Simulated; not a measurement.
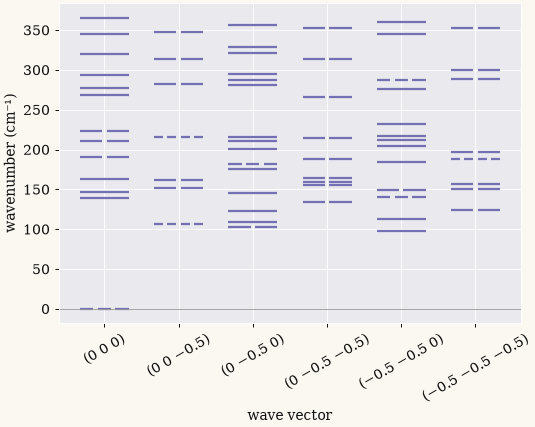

How it was computed, with an electronic-structure code: harmonic phonon frequencies at the irreducible points of a q mesh with atoms at rest in the given cell, q in fractions of the reciprocal cell vectors, no long-range term at q = 0, imaginary frequencies are negative, the first points where there are many; plane waves with PAW datasets. Level: PBE, no spin polarisation.

```
       setting            value
   wave cutoff           420 eV
        k mesh         10×10×10
   occupations      Fermi–Dirac
smearing width          0.15 eV
      pressure            0 GPa
 phonon method  linear response
        q mesh            2×2×2
```

Structure:
```
CELL_PARAMETERS angstrom
3.86869 -2.18404 0.00000
3.86869 2.18404 0.00000
0.00000 0.00000 4.16355
ATOMIC_POSITIONS crystal
Al 0.19603 0.80397 0.25000
Al 0.80397 0.19603 0.75000
Ni 0.51031 0.15387 0.25000
Ni 0.84613 0.48969 0.25000
Ni 0.15387 0.51031 0.75000
Ni 0.48969 0.84613 0.75000
```

Figure. Phonon frequencies at several wave vectors (in fractions of the reciprocal vectors of the given cell) for AlNi₂, space group Cmcm (No. 63) (cell built by us, not taken from a database). Imaginary frequencies are drawn as negative.

No frequency is imaginary, so the structure is stable to these displacements at the wave vectors computed. The highest mode among the wave vectors computed lies at 365.6 cm⁻¹, at (0 0 0).

Keep in mind: metal sensitive to the k mesh; no spin polarisation, a magnetic state may lie lower.

Input of the run:
```
crystal:
  lattice:
    - [3.8686887517, -2.1840421623, 0.0]
    - [3.8686887517, 2.1840421623, 0.0]
    - [0.0, 0.0, 4.1635543875]
  atoms:
    - { symbol: Al, position: [0.1960321805, 0.8039678195, 0.25] }
    - { symbol: Al, position: [0.8039678195, 0.1960321805, 0.75] }
    - { symbol: Ni, position: [0.5103085192, 0.1538734612, 0.25] }
    - { symbol: Ni, position: [0.8461265388, 0.4896914808, 0.25] }
    - { symbol: Ni, position: [0.1538734612, 0.5103085192, 0.75] }
    - { symbol: Ni, position: [0.4896914808, 0.8461265388, 0.75] }
basis:
  ecutwfc: 420
kpoints:
  mp_grid: { grid: [10, 10, 10] }
hamiltonian:
  xc: pbe
scf:
  occupations: { method: fermi_dirac, width: 0.15 }
output:
  eigenvalues: true
phonons:
  method: dfpt
  eigenvectors: true
  qmesh: [2, 2, 2]
  temperatures: { t_max: 1000, t_step: 100 }
  qpath:
    path:
      - [[0.0, 0.0, 0.0], [0.5, 0.5, 0.0], [0.32967727, 0.67032273, 0.0]]
      - [[-0.32967727, 0.32967727, 0.0], [0.0, 0.0, 0.0], [0.0, 0.0, 0.5], [-0.32967727, 0.32967727, 0.5]]
      - [[0.32967727, 0.67032273, 0.5], [0.5, 0.5, 0.5], [0.5, 0.5, 0.0]]
      - [[0.0, 0.0, 0.0], [0.0, 0.5, 0.0], [0.0, 0.5, 0.5], [0.0, 0.0, 0.5], [0.5, 0.5, 0.5]]
    npoints: 8
```

Launched with:
```bash
dft run input.yaml --threads 4 --pin off --max-ram 8192MiB --backend cpu --events-out ev --progress --plain --runs-dir out
```

Time and hardware: the PBE phonon run behind this needed 25 min (wall time) on 4 threads of Arm Neoverse V1, with a peak memory of 2.9 GiB. The host was shared, and the program was a development build.
